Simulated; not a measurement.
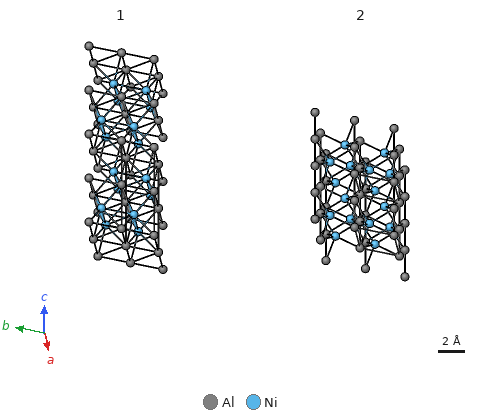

Two geometries of crystalline AlNi (built on the nickel arsenide_194 type) (coarse preliminary run), drawn at one scale. One is the start of a relaxation, the other its converged end. The picture is a ball-and-stick view of the cell of the calculation, repeated 2 × 2 × 2 with one cell outlined, seen from a free direction.

Theory: DFT PBE, scalar-relativistic, plane waves, PAW. Settings: plane-wave cutoff 420 eV; k-point mesh 6 × 6 × 4; occupations gaussian; smearing width 0.1 eV; no spin polarisation; cell and atoms relaxed; force threshold 0.04 eV/Å; at most 70 steps.

> Which one is relaxed?

Structure 1 is the relaxed one. Case: nickel arsenide type (P6_3/mmc, No. 194). The atoms keep their places relative to the cell (all moves are under 0.005 Å). The volume changes by +11.7 %, with a = b 3.312 → 2.728 Å (−17.6 %), c 4.732 → 7.790 Å (+64.6 %). Among the contacts that change: Al–Al 2.366 → 3.895 Å, Ni–Ni 3.312 → 2.728 Å, Al–Al 3.312 → 2.728 Å, Al–Ni 2.249 → 2.505 Å. Near contacts open: Al–Al (2.37 → 3.89 Å). Bond angles that change, for instance: Al–Ni–Al 63.5° → 102.1°, Ni–Al–Ni 94.9° → 66.0°, Ni–Al–Ni 85.1° → 114.0°. The space group stays P6_3/mmc (No. 194). After 20 accepted moves (23 points after the start) the energy has fallen by 801 meV per atom. All forces vanish by symmetry, so only the cell relaxes. Pressure: 51.24 GPa at the start and 0.14 GPa at the end. At 3 points the geometry stayed and the basis and grid were re-selected for the new cell (energy shift of 106 meV per atom at most each time).

Cost: the PBE cell relaxation behind this (4 atoms in its input) took 1.8 min of wall time on one thread (processor not recorded). Command: `dft run input.yaml --threads 1 --pin off --max-ram 2560MiB --backend cpu --events-out ev --progress --plain --runs-dir out`. The program was a development build.
